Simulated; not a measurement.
Start from this file.

```
CELL_PARAMETERS angstrom
5.90657 0.00000 0.00000
-2.95328 5.11524 0.00000
0.00000 0.00000 4.36885
ATOMIC_POSITIONS crystal
Hg 0.50000 0.00000 0.00000
Hg 0.50000 0.50000 0.00000
Hg 0.00000 0.50000 0.00000
Pd 0.00000 0.00000 0.00000
Pd 0.33333 0.66667 0.50000
Pd 0.66667 0.33333 0.50000
```

> Characterise the structure given above.

The material is HgPd. The atoms follow space group P6/mmm (No. 191); the Bravais lattice is primitive hexagonal. The cell has 6 atoms, namely 3 Hg, 3 Pd. Around each Hg lie six Pd and four Hg (2.77 to 2.95 Å to Pd, 2.95 Å to Hg). Pd is linked to six Hg at 2.77 to 2.95 Å. The bonds build a three-dimensional framework.

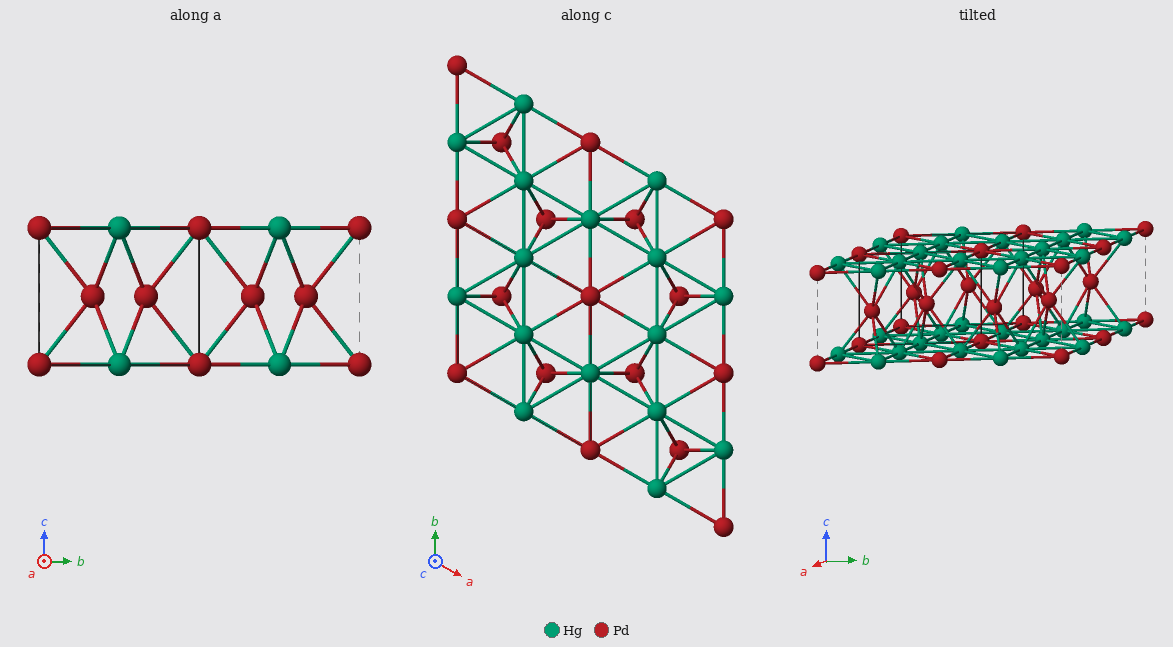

Ball-and-stick representation of a periodic structure, projected along the a axis, along the c axis and slightly off an axis. The conventional unit cell (solid box) is repeated to 2×2×1 cells. Colours: mercury teal, palladium red.

Its origin is a textbook structure type filled with these elements (whether it is the usual form wasn't checked). It is drawn as it came out of a relaxation with the program, DFT PBE, scalar-relativistic, plane waves, PAW.

Cost: the PBE cell relaxation behind this (6 atoms in its input) took 81 s on one thread of Arm Neoverse V1, with a peak memory of 0.56 GiB. The command was `dft run input.yaml --threads 1 --pin off --max-ram 2560MiB --backend cpu --events-out ev --progress --plain --runs-dir out`. The host was shared with other jobs. The program was a development build.
